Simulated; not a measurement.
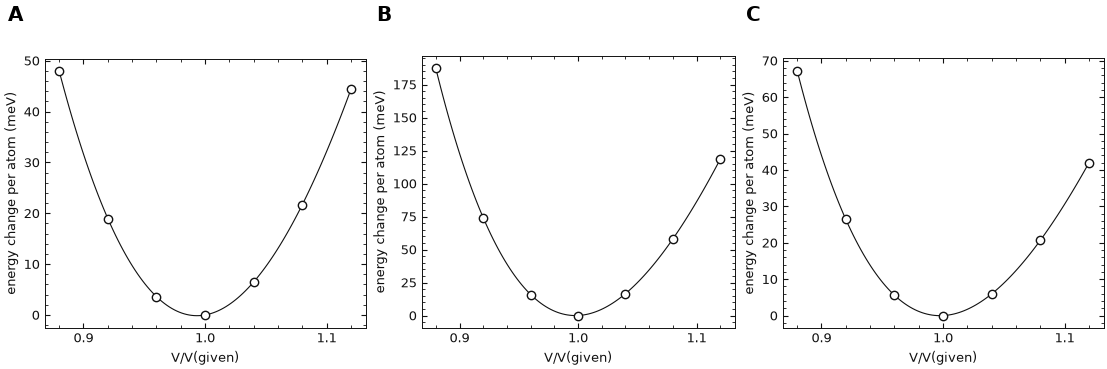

Each panel shows the energy change per atom against V/V(given) for one of these solids: Ag, Pm-3m (No. 221), 22.4 Å³/atom; La, P6_3/mmc (No. 194), 40.6 Å³/atom; Pt, P6_3/mmc (No. 194), 16.8 Å³/atom.

Method: plane-wave DFT, scalar-relativistic PAW made under PBE with cores redone for the functional, no dispersion; the given relaxed cell is scaled uniformly, energy at zero smearing counts from the unscaled cell, pressure at the given Fermi-Dirac smearing is positive in compression. Level: BLYP, no spin polarisation.

**Which panel belongs to which solid?**

A is La (energy change per atom from 0.00 meV to 47.97 meV, V0 40.35 Å³/atom, B0 25.3 GPa); B is Pt (energy change per atom from 0 meV to 187 meV, V0 16.75 Å³/atom, B0 195 GPa); C is Ag (energy change per atom from 0.00 meV to 67.25 meV, V0 22.39 Å³/atom, B0 52 GPa).

Run times: 21 timed runs behind this (BLYP equation of state) needed 0.74 to 3.1 s of wall time each (median 1.2 s), on 2 threads of Arm Neoverse V1 (where recorded). Some hosts were shared, and the program was a development build.
